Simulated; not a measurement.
# Geometry relaxation, with input and output: C (part 3 of 3)

Continued. System: C (P6₃/mmc, 4 atoms in the cell). Method: DFT, LDA, PAW with the program's default frozen-core files, scalar-relativistic, no spin polarisation; cutoff 420 eV, 15×15×5 k-mesh, Fermi–Dirac smearing of 0.1 eV. The structure was built on a prototype by a generator; it need not be a known phase. Its volume is 1.24 times that of the source entry. It belongs to a series of runs on one base structure; here: graphite relaxed under pressure, PAW files.

Geometry of the input (Å; fractional positions):
```
2.4419  0.0000  0.0000
-1.2210  2.1148  0.0000
0.0000  0.0000  6.5932
C  0.0000  0.0000  0.2500
C  0.0000  0.0000  0.7500
C  0.3333  0.6667  0.2500
C  0.6667  0.3333  0.7500
```

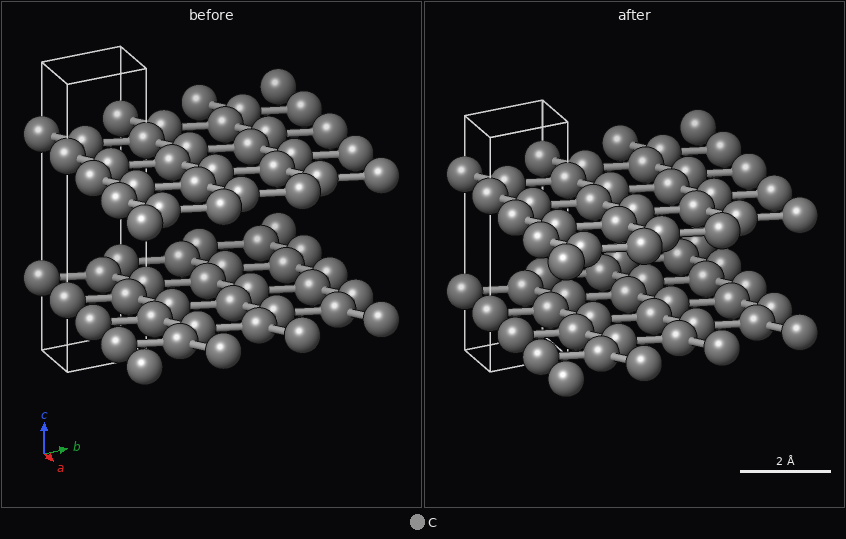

Fig. 1: Before (left) and after (right) the relaxation, at one scale (ball-and-stick view of the cell of the calculation, repeated 4 × 3 × 1, seen slightly off an axis). Over 8 geometry steps the energy rises by 0.377 eV per cell of the calculation. All forces vanish by symmetry, so only the cell relaxes. The pressure goes from 1.15 to 24.00 GPa. The basis was re-selected twice at an unchanged geometry, which shifts the energy a little without any move. No atom moves by more than 0.005 Å relative to the cell. The volume changes by −20.8 %, with a = b 2.442 → 2.409 Å (−1.3 %), c 6.593 → 5.367 Å (−18.6 %). Among the contacts that change: C1–C3 1.410 → 1.391 Å. The space group stays P6_3/mmc (No. 194). The energy change given includes the shifts at the re-selections in mid-walk, which come without any move. A last SCF at the same geometry on a re-selected plane-wave basis shifts the energy by +0.1 meV per cell of the calculation. (Atoms are counted from 1 in the order of the input.)

```
basis re-selected at this cell: Δ(F+E_penalty+E_count) = +7.038e-5 eV, ΔP = -0.002 GPa vs the last step (what re-selecting the basis moved, of the pressure what is left beyond the Pulay correction that the steps carried, after the strain that the cell walked since its last selection, with what the two solves' SCF thresholds leave and, on support functions, any second-order correction that the steps lacked; it is no measure of the basis error at this ecutwfc). This SCF's stress stands 4.33e-3 GPa from its target on what of the cell is left free (relax.cell.stress_tol is 3.00e-2 GPa) and its largest allowed force component is 4.07e-16 eV/Å (relax.f_tol is 5.00e-3 eV/Å): within both
SCF converged after 7 iterations
Free energy (F): -971.555855 eV
Harris-Foulkes:  -971.555855 eV  (|F-HF|=1.14e-13)
Internal energy: -971.553079 eV  (E = F + TS)
E sigma→0 (E₀):  -971.554467 eV
Entropy (-TS):   -0.002776 eV (-0.694 meV/atom)
Fermi energy:    9.975121 eV
--- Per-component energies (eV) ---
  E_band       = 13.056507
  E_kinetic    = 374.231127
  E_local      = -423.841297  (includes V_loc(G=0)·N_el)
  E_nonlocal   = 116.026448
  E_hartree    = 109.520387
  E_xc         = -193.387985
  E_vxc        = -240.610035  (∫ρ·V_xc dr)
  E_paw        = -368.532182  (= ΣΔE_a)
  E_vpaw       = -31.790560  (= ΣTr[D̂ρ^β])
  E_aug_tail   = 0.000050  (compensation charges beyond the density's cutoff)
  E_ewald      = -585.820957
  E_core_change = 0.251330  (= ΣΔE_core)
  E_smearing   = -0.002776  (= −TS)
  E_closure    = -0.000000  (closes the sum)
  Σ components = -971.555855   (vs F -971.555855, Δ=0.00e0)
--- Forces (eV/Å), atoms counted from 1 ---
  atom   1  C     -0.00000000    -0.00000000     0.00000000
  atom   2  C     -0.00000000     0.00000000     0.00000000
  atom   3  C     -0.00000000     0.00000000     0.00000000
  atom   4  C      0.00000000    -0.00000000     0.00000000
  max |Σ_I F_I| component: 1.48e-16 eV/Å
--- Stress (GPa, compression-positive) ---
       23.998645       0.000000       0.000000
        0.000000      23.998645       0.000000
        0.000000       0.000000      23.995665
  P = ⅓ Tr σ = 23.9977 GPa (239.977 kbar)
--- Band table (eV; the first three rows and the last of 81) ---
  k-point 0: bands = ["-10.4199", "-9.0244", "-0.2695", "5.0731", "7.1204", "7.1204", "7.2524", "7.2524", "16.9916", "18.7743", "18.7743", "19.0543"]
  k-point 1: bands = ["-10.3132", "-9.1949", "0.1692", "4.4026", "7.1320", "7.1320", "7.2393", "7.2393", "17.9749", "18.7981", "18.7981", "19.0231"]
  k-point 2: bands = ["-10.0138", "-9.5928", "1.3395", "2.9087", "7.1653", "7.1653", "7.2064", "7.2064", "18.8612", "18.8612", "18.9460", "18.9460"]
  k-point 80: bands = ["-2.6486", "-2.4492", "-2.4492", "-2.3466", "-0.9801", "-0.9801", "9.4092", "10.0831", "10.0831", "10.6700", "20.3282", "20.3282"]
--- Relaxed structure (9 steps of the walk, 9 accepted, 3 SCFs on fresh bases) ---
  F+E_penalty+E_count = -971.55585500 eV   max|allowed force component| = 4.071e-16 eV/Å   (the final SCF, on the basis selected at the relaxed cell)
  cell:  # Å, volume = 26.9737 Å³
    - [2.4090548085784382, 0.0, 0.0]
    - [-1.2045274042892191, 2.0863026633379853, 0.0]
    - [0.0, 0.0, 5.366823577289169]
  atoms:
    - { symbol: C, position: [2.930639393625718e-34, 5.7298303464721025e-34, 0.24999999999999997] }
    - { symbol: C, position: [-3.909059519972979e-34, -6.109289309814626e-34, 0.7499999999999999] }
    - { symbol: C, position: [0.33333333333333337, 0.6666666666666669, 0.24999999999999997] }
    - { symbol: C, position: [0.6666666666666667, 0.33333333333333337, 0.7499999999999999] }
```

File rho_z.tsv:
```
# z_ang	rho[e/angstrom^3]
# format = dft-planar-average/11
# lattice	2.409054809	0.000000000	0.000000000
# lattice	-1.204527404	2.086302663	0.000000000
# lattice	0.000000000	0.000000000	5.366823577
# sites	4
# site	6	0.000000000	0.000000000	1.341705894
# site	6	-0.000000000	-0.000000000	4.025117683
# site	6	-0.000000000	1.390868442	1.341705894
# site	6	1.204527404	0.695434221	4.025117683
0.000000	9.981073e-2
0.149078	1.131962e-1
0.298157	1.561168e-1
0.447235	2.369318e-1
0.596314	3.691524e-1
0.745392	5.640555e-1
0.894471	8.126064e-1
1.043549	1.074171e0
1.192627	1.281481e0
1.341706	1.361815e0
1.490784	1.281481e0
1.639863	1.074171e0
1.788941	8.126064e-1
1.938020	5.640555e-1
2.087098	3.691524e-1
2.236176	2.369318e-1
2.385255	1.561168e-1
2.534333	1.131962e-1
2.683412	9.981073e-2
2.832490	1.131962e-1
2.981569	1.561168e-1
3.130647	2.369318e-1
3.279726	3.691524e-1
3.428804	5.640555e-1
3.577882	8.126064e-1
3.726961	1.074171e0
3.876039	1.281481e0
4.025118	1.361815e0
4.174196	1.281481e0
4.323275	1.074171e0
4.472353	8.126064e-1
4.621431	5.640555e-1
4.770510	3.691524e-1
4.919588	2.369318e-1
5.068667	1.561168e-1
5.217745	1.131962e-1
```

Trajectory as extended XYZ (Å, eV, eV/Å), 12 frames, from step=1 to step=12:
```
4
Lattice="2.4419 0.0000 0.0000 -1.2210 2.1148 0.0000 0.0000 0.0000 6.5932" Properties=species:S:1:pos:R:3:forces:R:3 step=1 energy=-971.93277 pressure_GPa=1.15
C     0.0000    0.0000    1.6483    0.0000   0.0000   0.0000
C     0.0000    0.0000    4.9449    0.0000   0.0000   0.0000
C     0.0000    1.4099    1.6483    0.0000   0.0000   0.0000
C     1.2210    0.7049    4.9449    0.0000   0.0000   0.0000
4
Lattice="2.4190 0.0000 0.0000 -1.2095 2.0949 0.0000 0.0000 0.0000 6.2718" Properties=species:S:1:pos:R:3:forces:R:3 step=2 energy=-971.89626 pressure_GPa=11.38
C     0.0000    0.0000    1.5679    0.0000   0.0000   0.0000
C     0.0000    0.0000    4.7039    0.0000   0.0000   0.0000
C     0.0000    1.3966    1.5679    0.0000   0.0000   0.0000
C     1.2095    0.6983    4.7039    0.0000   0.0000   0.0000
4
Lattice="2.4080 0.0000 0.0000 -1.2040 2.0854 0.0000 0.0000 0.0000 5.9478" Properties=species:S:1:pos:R:3:forces:R:3 step=3 energy=-971.82041 pressure_GPa=18.27
C     0.0000    0.0000    1.4869    0.0000   0.0000   0.0000
C     0.0000    0.0000    4.4608    0.0000   0.0000   0.0000
C     0.0000    1.3903    1.4869    0.0000   0.0000   0.0000
C     1.2040    0.6951    4.4608    0.0000   0.0000   0.0000
4
Lattice="2.4079 0.0000 0.0000 -1.2039 2.0853 0.0000 0.0000 0.0000 5.6264" Properties=species:S:1:pos:R:3:forces:R:3 step=4 energy=-971.71730 pressure_GPa=21.51
C     0.0000    0.0000    1.4066    0.0000   0.0000   0.0000
C     0.0000    0.0000    4.2198    0.0000   0.0000   0.0000
C     0.0000    1.3902    1.4066    0.0000   0.0000   0.0000
C     1.2039    0.6951    4.2198    0.0000   0.0000   0.0000
4
Lattice="2.4101 0.0000 0.0000 -1.2050 2.0872 0.0000 0.0000 0.0000 5.3883" Properties=species:S:1:pos:R:3:forces:R:3 step=5 energy=-971.58742 pressure_GPa=23.77
C     0.0000    0.0000    1.3471    0.0000   0.0000   0.0000
C     0.0000    0.0000    4.0412    0.0000   0.0000   0.0000
C     0.0000    1.3915    1.3471    0.0000   0.0000   0.0000
C     1.2050    0.6957    4.0412    0.0000   0.0000   0.0000
4
Lattice="2.4097 0.0000 0.0000 -1.2048 2.0868 0.0000 0.0000 0.0000 5.3876" Properties=species:S:1:pos:R:3:forces:R:3 step=6 energy=-971.58549 pressure_GPa=24.00
C     0.0000    0.0000    1.3469    0.0000   0.0000   0.0000
C     0.0000    0.0000    4.0407    0.0000   0.0000   0.0000
C     0.0000    1.3912    1.3469    0.0000   0.0000   0.0000
C     1.2048    0.6956    4.0407    0.0000   0.0000   0.0000
4
Lattice="2.4097 0.0000 0.0000 -1.2048 2.0868 0.0000 0.0000 0.0000 5.3876" Properties=species:S:1:pos:R:3:forces:R:3 step=7 energy=-971.57316 pressure_GPa=23.35
C     0.0000    0.0000    1.3469    0.0000   0.0000   0.0000
C     0.0000    0.0000    4.0407    0.0000   0.0000   0.0000
C     0.0000    1.3912    1.3469    0.0000   0.0000   0.0000
C     1.2048    0.6956    4.0407    0.0000   0.0000   0.0000
4
Lattice="2.4091 0.0000 0.0000 -1.2045 2.0863 0.0000 0.0000 0.0000 5.3671" Properties=species:S:1:pos:R:3:forces:R:3 step=8 energy=-971.55682 pressure_GPa=24.02
C     0.0000    0.0000    1.3418    0.0000   0.0000   0.0000
C     0.0000    0.0000    4.0253    0.0000   0.0000   0.0000
C     0.0000    1.3909    1.3418    0.0000   0.0000   0.0000
C     1.2045    0.6954    4.0253    0.0000   0.0000   0.0000
4
Lattice="2.4091 0.0000 0.0000 -1.2045 2.0863 0.0000 0.0000 0.0000 5.3680" Properties=species:S:1:pos:R:3:forces:R:3 step=9 energy=-971.55747 pressure_GPa=24.00
C     0.0000    0.0000    1.3420    0.0000   0.0000   0.0000
C     0.0000    0.0000    4.0260    0.0000   0.0000   0.0000
C     0.0000    1.3909    1.3420    0.0000   0.0000   0.0000
C     1.2045    0.6954    4.0260    0.0000   0.0000   0.0000
4
Lattice="2.4091 0.0000 0.0000 -1.2045 2.0863 0.0000 0.0000 0.0000 5.3680" Properties=species:S:1:pos:R:3:forces:R:3 step=10 energy=-971.55681 pressure_GPa=23.97
C     0.0000    0.0000    1.3420    0.0000   0.0000   0.0000
C     0.0000    0.0000    4.0260    0.0000   0.0000   0.0000
C     0.0000    1.3909    1.3420    0.0000   0.0000   0.0000
C     1.2045    0.6954    4.0260    0.0000   0.0000   0.0000
4
Lattice="2.4091 0.0000 0.0000 -1.2045 2.0863 0.0000 0.0000 0.0000 5.3668" Properties=species:S:1:pos:R:3:forces:R:3 step=11 energy=-971.55593 pressure_GPa=24.00
C     0.0000    0.0000    1.3417    0.0000   0.0000   0.0000
C     0.0000    0.0000    4.0251    0.0000   0.0000   0.0000
C     0.0000    1.3909    1.3417    0.0000   0.0000   0.0000
C     1.2045    0.6954    4.0251    0.0000   0.0000   0.0000
4
Lattice="2.4091 0.0000 0.0000 -1.2045 2.0863 0.0000 0.0000 0.0000 5.3668" Properties=species:S:1:pos:R:3:forces:R:3 step=12 energy=-971.55585 pressure_GPa=24.00
C     0.0000    0.0000    1.3417    0.0000   0.0000   0.0000
C     0.0000    0.0000    4.0251    0.0000   0.0000   0.0000
C     0.0000    1.3909    1.3417    0.0000   0.0000   0.0000
C     1.2045    0.6954    4.0251    0.0000   0.0000   0.0000
```

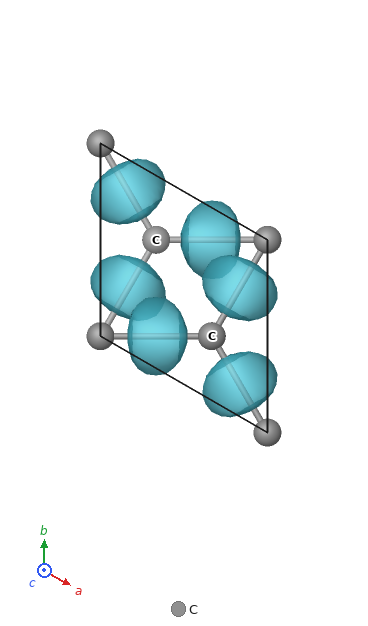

Fig. 2: Isosurface of the electron localisation function at 0.7 (cyan), seen along the c axis. Core shells and regions of very low density are left out. Sticks mark near contacts. The outline is the cell set on symmetry axes. Values along some short contacts: C–C (1.39 Å): the ELF peaks at about 0.95 between the atoms (a covalent bond). The plotted fields are those of the smooth pseudo-waves, so they aren't physical inside the PAW spheres.

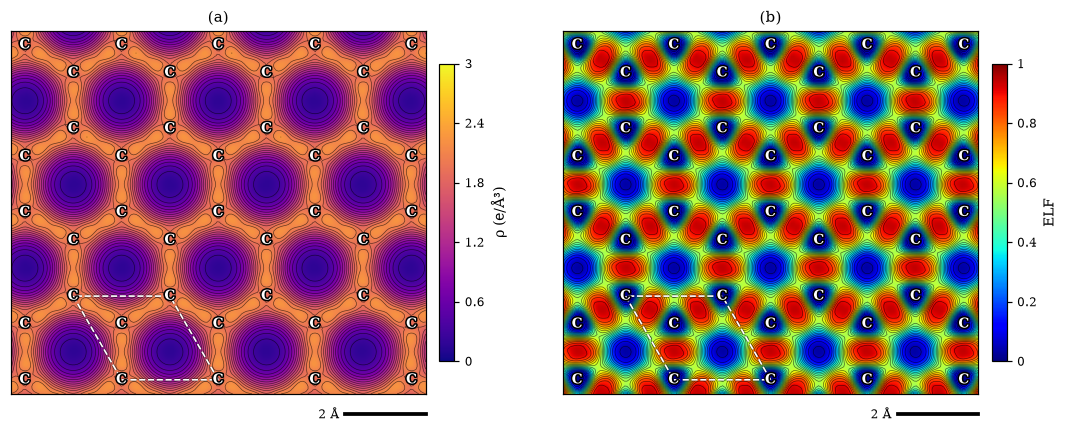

Fig. 3: (a) valence charge density (pseudo); (b) electron localisation function on the (001) plane of the conventional cell. The section cuts through C sites. Away from the nuclei the density in this plane falls to 0.18 e/Å³ at its lowest.

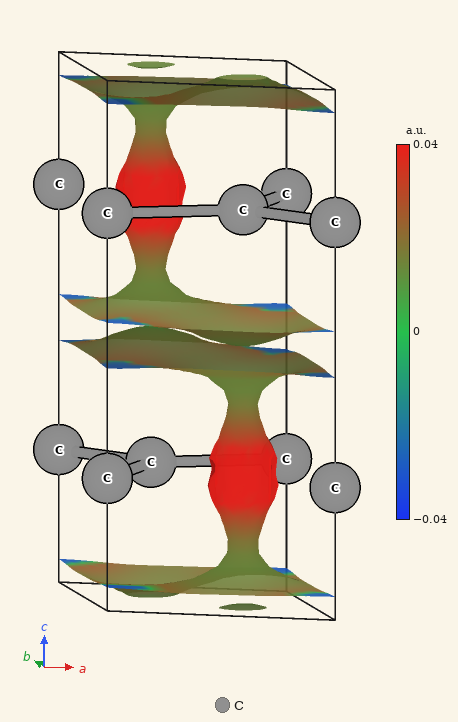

Fig. 4: Non-covalent interaction (NCI) plot: the surface where the reduced density gradient is 0.6, for densities under 0.05 a.u., coloured by sign(λ₂)ρ; seen slightly off an axis. The outline is the cell set on symmetry axes.

Run time: the run behind this (4 atoms in its input) took 22 s of wall time on one thread of Arm Neoverse V2, with a peak memory of 0.3 GiB. The command was `dft run input.yaml --threads 1 --pin off --max-ram 3584MiB --backend cpu --events-out ev --progress --plain --runs-dir out`. The host was shared, and the program was a development build.
